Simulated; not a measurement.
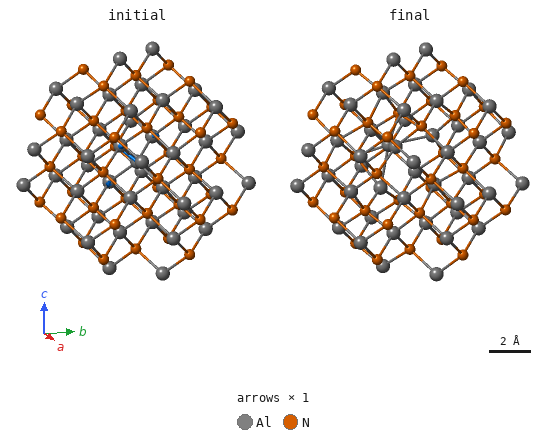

The structure of a defect cell of composition Al₃₃N₃₁ (cell charge +1) before (left) and after (right) a relaxation, at one scale. The blue arrows give the displacements, at their true length.

A ball-and-stick model of the atoms within 5.8 Å of the atom that moves most (axes of the cell of the calculation (origin shifted)), seen slightly off an axis.

All numbers below come from an electronic-structure code, DFT, PBEsol, PAW, plane waves. (plane-wave cutoff 420 eV; k-point mesh 1 × 1 × 1; mesh shifted by (0.25, 0.25, 0.25); collinear spin; atoms relaxed in a fixed cell; force threshold 0.03 eV/Å; at most 80 steps)

Describe what moved and what it gained.

The energy falls by 10.443 eV per cell of the calculation in 18 geometry steps. Largest force component: 8.3 eV/Å at the start, 0.015 eV/Å at the end. The forces were under the threshold at step 6 (counted from 0), but the run went on from there. An Al atom moves most: 1.45 Å along [−1 −1 1]. By element the largest moves are Al 1.45 Å, N 0.20 Å. The cell stays as it was. Some distances before and after: Al–Al 1.882 → 3.170 Å, Al–N 3.107 → 2.007 Å, Al–N 3.152 → 2.067 Å, Al–N 3.073 → 2.003 Å. Bond angles that change, for instance: Al–Al–N 108.1° → 56.7°, N–Al–N 108.6° → 123.7°, Al–Al–N 107.4° → 120.9°. The program noted that the starting moments weren't kept. The run may lie on a higher electronic state than the lowest, so the end point isn't shown to be the ground-state structure.

Limits of the set-up: the cell is charged, on a uniform background, and energies carry no finite-size correction.

Time and hardware: the PBEsol relaxation behind this (64 atoms in its input) took 13 s on one NVIDIA GB200 GPU, with 8 threads of Arm Neoverse V2. The command was `dft run in.yaml --threads 8 --pin off --max-ram 118750MiB --runs-dir r --events-out ev --progress --plain --backend cuda --devices 0, --max-vram 170GiB`. The host was shared, so the time is rough. The program was a development build.
